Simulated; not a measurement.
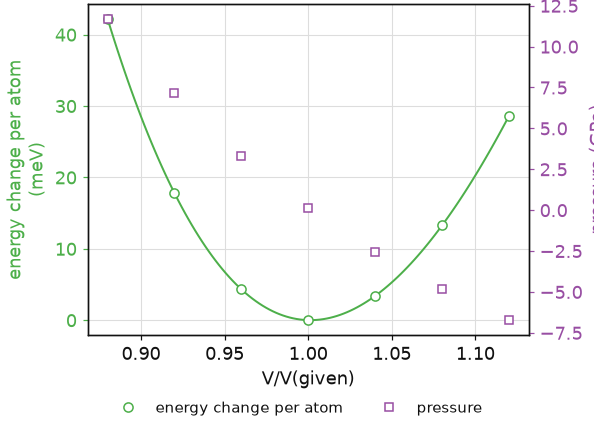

Caption: Energy change per atom and pressure against V/V(given) for Be, space group Pm-3m (No. 221).

V(given) is 10.49 Å³/atom.

A third-order Birch–Murnaghan fit gives V0 = 10.50 Å³/atom, B0 = 73 GPa and B′ = 3.3. The energy change per atom is 42.19 meV at V/V(given) 0.88 and 28.55 meV at 1.12; the lowest computed point is at V/V(given) 1.00 (0.00 meV), and no other minimum shows. The pressure falls from 11.69 GPa at V/V(given) 0.88 to −6.73 GPa at 1.12, and changes sign near 1.00.

Method: plane-wave DFT, scalar-relativistic PAW made under PBE with cores redone for the functional, no dispersion; the given relaxed cell is scaled uniformly, energy at zero smearing counts from the unscaled cell, pressure at the given Fermi-Dirac smearing is positive in compression. Level: revPBE, no spin polarisation.

wave cutoff 420 eV; smearing width 0.1 eV; k mesh 16×16×16.

Cell as given: a = 2.189 Å, b = 2.189 Å, c = 2.189 Å, α = 90.00°, β = 90.00°, γ = 90.00°; 1 atom.

Input of one of the runs behind the figure:
```
crystal:
  lattice:
    - [2.1594976142, 0.0, 0.0]
    - [0.0, 2.1594976142, 0.0]
    - [0.0, 0.0, 2.1594976142]
  atoms:
    - { symbol: Be, position: [0.0, 0.0, 0.0] }
hamiltonian:
  xc: revpbe
  pseudopotentials:
    kind: paw
    paw:
      Be: "pseudopotentials/Be.paw"
basis:
  ecutwfc: 420
  fft_grid_basis: typed
kpoints:
  mp_grid: { grid: [16, 16, 16], shift: [0, 0, 0] }
magnetization:
  spin_polarized: false
scf:
  occupations: { method: fermi_dirac, width: 0.1 }
  lower_state_search: "off"
output:
  stress: true
```

Launched with:
```bash
dft run input.yaml --threads 2 --pin off --max-ram 5120MiB --backend cpu --events-out ev --progress --plain --runs-dir out
```

Time and hardware: 7 timed runs behind this (revPBE equation of state) took 0.36 to 0.52 s of wall time each (median 0.37 s), on 2 threads of Intel Xeon Platinum 8488C (Sapphire Rapids). The hosts were shared with other jobs. The program was a development build.
